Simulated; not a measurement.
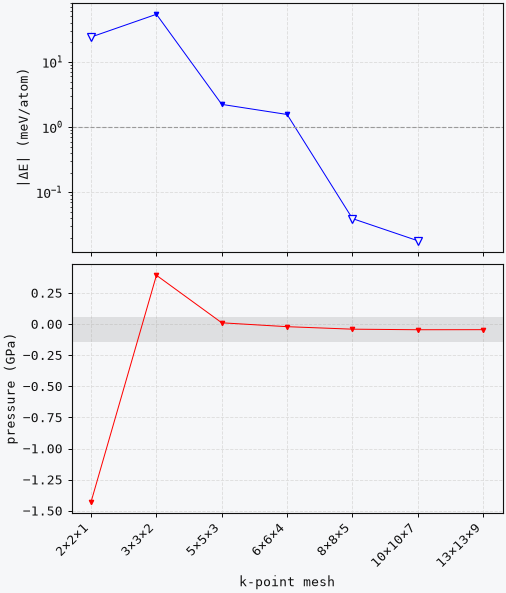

Scan of the k-point mesh.
System: Se (P3_121, 3 atoms in the cell).
Method: DFT, LDA (PW92), plane waves (420 eV) with PAW, scalar-relativistic; Fermi–Dirac smearing of 0.05 eV.
ΔE is the free energy less its value at the densest setting, 13×13×9.
Dashed lines or grey bands mark the tolerance: 1 meV/atom and 0.1 GPa.
On logarithmic panels, open markers lie below the reference value and filled ones above.

Question: From which setting is the free energy converged to 1 meV/atom?

Answer: The free energy is within 1 meV/atom of the densest setting's value from 8×8×5 on. It is off by 24 meV/atom at 2×2×1, 54 meV/atom at 3×3×2, 2.2 meV/atom at 5×5×3 and 1.6 meV/atom at 6×6×4.

Question: How does the pressure behave (tolerance 0.1 GPa)?

Answer: The pressure is within 0.1 GPa of the densest setting's value from 5×5×3 on. It is −1.43 GPa at 2×2×1, 0.39 GPa at 3×3×2 and −0.05 GPa at 13×13×9.

Time and hardware: 7 timed runs behind this (inputs of 3 atoms) took 0.33 to 6.2 s of wall time each (median 1.1 s), on 2 threads of Intel Xeon Platinum 8488C (Sapphire Rapids). The hosts were shared with other jobs. The program was a development build.
